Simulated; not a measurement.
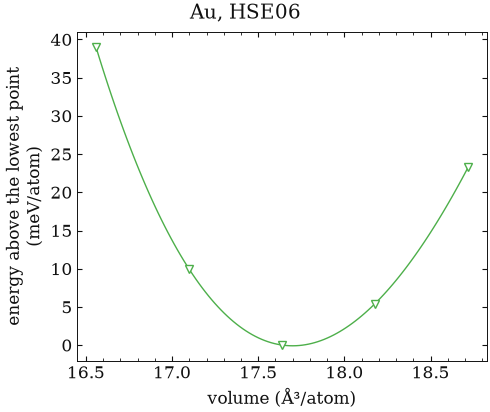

The picture above shows the energy above the lowest point against volume for Au, space group Fm-3m (No. 225) (one of a set of cubic test structures, which need not be the stable phase).

Computed with a development build: equation of state of a cubic crystal from periodic Kohn-Sham density functional theory without spin, third-order Birch-Murnaghan fit to the free energies; pressure corrected for the finite basis. Level: HSE06, no spin-orbit coupling.

- structure type: fcc
- atoms in cell: 1
- space group number: 225
- lattice centring: face-centred primitive
- k mesh: 6×6×6
- occupation method: Fermi–Dirac
- occupation width: 0.1 eV
- wave cutoff: 700 eV
- datasets: hard PAW
- density tolerance: 1e-10 eV
- bands: 21
- density cutoff ratio: 4
- search for lower states: default
- exchange singularity: regularized

Q: What equilibrium volume and bulk modulus follow from the curve?

A: A third-order Birch–Murnaghan fit gives V0 = 17.70 Å³/atom, B0 = 146 GPa and B′ = 6.1.

Caveats: coarse k-mesh, values are not converged in k; pseudopotentials made with PBE, not this functional.
